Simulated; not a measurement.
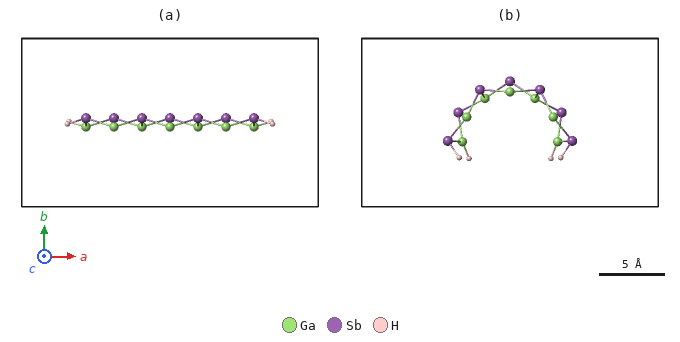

The structure of a wire of composition Ga$_{7}$Sb$_{7}$H$_{4}$ before (left) and after (right) a relaxation, at one scale.

Style: ball-and-stick. Shown: the cell of the calculation, with the vacuum cut short, along the c axis.

Case: armchair ribbon, 7 formula units a period, edges capped with H.

All numbers below come from DFT PBEsol, scalar-relativistic, plane waves, PAW. Settings: plane-wave cutoff 420 eV; k-point mesh 1 × 1 × 5; occupations gaussian; smearing width 0.05 eV; no spin polarisation; cell relaxed at fixed a, b, alpha, beta, gamma; force threshold 0.02 eV/Å; at most 45 steps.

Describe what moved and what it gained.

Answer. The largest moves relative to the structure's centre, 5.44 Å, are those of H atoms. Largest moves by element: H 5.44 Å, Ga 3.02 Å, Sb 2.83 Å. Along the periodic axis the drawn cell goes c 7.466 → 7.245 Å (−3.0 %). Near-neighbour distances that change, for instance: Ga–Sb 2.579 → 2.623 Å, Ga–Sb 2.579 → 2.596 Å, H–Sb 1.710 → 1.721 Å. Among the angles between lasting bonds that change: Ga–Sb–H 113.4° → 92.9°, Ga–Sb–Ga 113.4° → 93.0°, Ga–Sb–Ga 113.4° → 95.5°. Over 36 accepted moves (38 points after the start) the energy falls by 1.354 eV per cell of the calculation. Largest force component: 0.41 eV/Å at the start, 0.018 eV/Å at the end. The line search rejected the trial step at point 30 of the run, counted from 0. The SCF was repeated once at an unchanged geometry on a basis and grid sized afresh for the cell, which shifted the energy by 3.5 meV per cell of the calculation at most.

Time and hardware: the PBEsol cell relaxation behind this (18 atoms in its input) took 9.4 min (wall time) on 4 threads of Intel Xeon 6975P-C (Granite Rapids), with a peak memory of 3.2 GiB. The command was `dft run input.yaml --threads 4 --pin off --max-ram 11264MiB --backend cpu --events-out ev --progress --plain --runs-dir out`. The host was shared, so the time is rough. The program was a development build.
